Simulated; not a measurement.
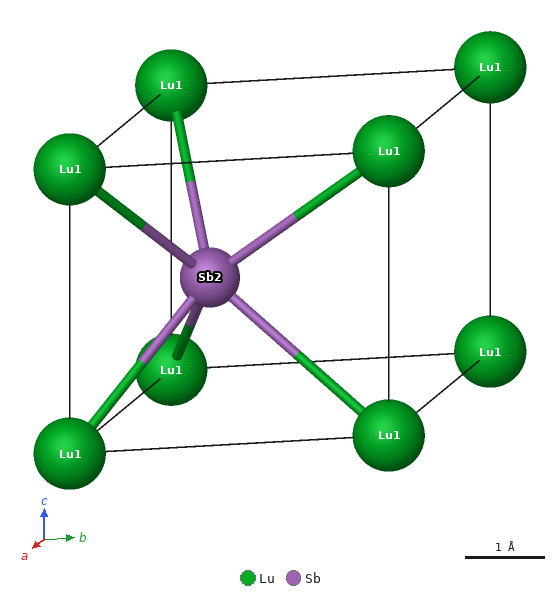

This is a crystal of LuSb (built on the WC type). Style: ball-and-stick. Shown: the cell of the calculation, slightly off an axis.

Theory: DFT PBEsol, scalar-relativistic, plane waves, PAW. (plane-wave cutoff 420 eV; k-point mesh 10 × 10 × 8; occupations gaussian; smearing width 0.05 eV; no spin polarisation)

Now this is done to it. The volume is changed by −2.0 %. The cell's shape and the atoms are relaxed at that volume.

Question: What is the effect?

Answer: Energy change: +2.2 meV per atom. Pressure: 0.0 GPa before, 1.3 GPa after. Both are metals. Cell: a = b 4.145 → 4.112 Å (−0.8 %), c 3.755 → 3.740 Å (−0.4 %). Volume −2.0 %. The atoms keep their places relative to the cell (all moves are under 0.005 Å). Near-neighbour distances before and after: Lu–Sb 3.042 → 3.022 Å. The space group stays P-6m2 (No. 187).

Wall times with 2 atoms in the input: PBEsol fixed-volume relaxation, 16 s; PBEsol cell relaxation, 30 s. They ran on 4 threads (processor not recorded). The times give a sense of scale, and aren't a controlled comparison. The program was a development build.
